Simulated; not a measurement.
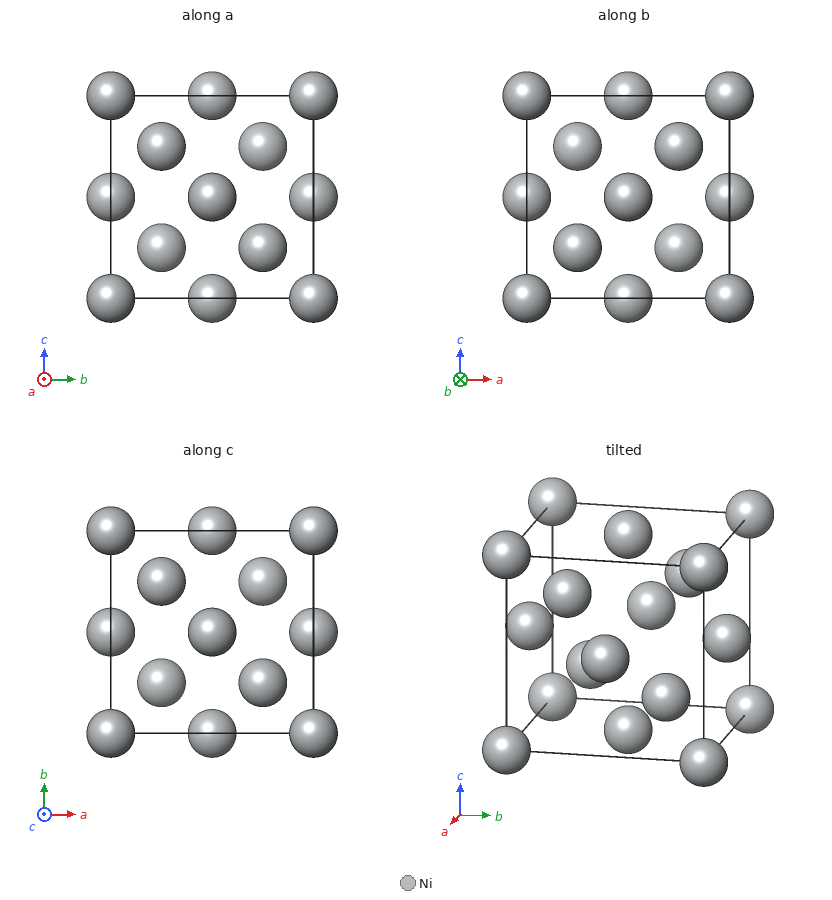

Structure drawing (spheres-only), viewed along the a axis, along the b axis, along the c axis and slightly off an axis. One conventional unit cell is framed, with atoms on its boundary repeated.

Lattice parameters: a = 5.1001 Å, b = 5.1001 Å, c = 5.1001 Å, α = 90.000°, β = 90.000°, γ = 90.000°.

**Write down what is shown as a CIF with its space group and independent sites.**

```cif
data_structure
_symmetry_space_group_name_H-M 'F d -3 m :1'
_symmetry_Int_Tables_number 227
_cell_length_a 5.1001
_cell_length_b 5.1001
_cell_length_c 5.1001
_cell_angle_alpha 90.000
_cell_angle_beta 90.000
_cell_angle_gamma 90.000
_cell_volume 132.66
loop_
_atom_site_label
_atom_site_type_symbol
_atom_site_symmetry_multiplicity
_atom_site_Wyckoff_symbol
_atom_site_fract_x
_atom_site_fract_y
_atom_site_fract_z
_atom_site_occupancy
Ni1 Ni 8 a 0.0000 0.5000 0.5000 1
```

It goes back to a structure type filled with this element by a generator (whether the element takes this form wasn't checked). Earlier steps of the study may have refined or changed the cell and positions. The program was used for an electronic-structure calculation on it.

At this level of theory the cell isn't at rest (stretched, at -5 GPa), so its distances can differ from those at equilibrium, the more so the softer the solid.

Run time: the run behind this (2 atoms in its input) took 55 s of wall time on one thread (processor not recorded). Launch command: `dft run input.yaml --threads 1 --pin off --max-ram 3072MiB --backend cpu --events-out ev --progress --plain --runs-dir out`. The program was a development build.
